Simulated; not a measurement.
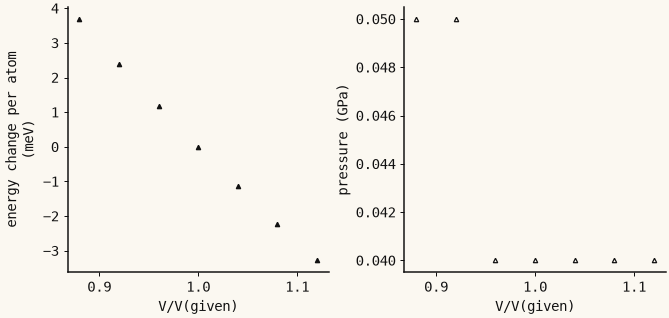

Figure. Energy change per atom and pressure against V/V(given) for Hg, space group Pm-3m (No. 221).

V(given) is 107.69 Å³/atom.

The energy change per atom falls from 3.69 meV at V/V(given) 0.88 to −3.28 meV at 1.12. The pressure falls from 0.05 GPa at V/V(given) 0.88 to 0.04 GPa at 1.12.

Calculation: plane-wave DFT, scalar-relativistic PAW made under PBE with cores redone for the functional, no dispersion; the given relaxed cell is scaled uniformly, energy at zero smearing counts from the unscaled cell, pressure at the given Fermi-Dirac smearing is positive in compression. Level: BLYP, no spin polarisation.

wave cutoff 420 eV; smearing width 0.1 eV; k mesh 8×8×8.

Cell as given: a = 4.758 Å, b = 4.758 Å, c = 4.758 Å, α = 90.00°, β = 90.00°, γ = 90.00°; 1 atom.

Keep in mind: the volumes run don't bracket the minimum of the energy, so any equilibrium value is extrapolated.

Cost: 7 timed runs behind this (BLYP equation of state) took 1.1 to 1.8 s of wall time each (median 1.4 s), on 2 threads of Intel Xeon Platinum 8259CL (Skylake/Cascade Lake). The hosts were shared, so the times are rough. The program was a development build.
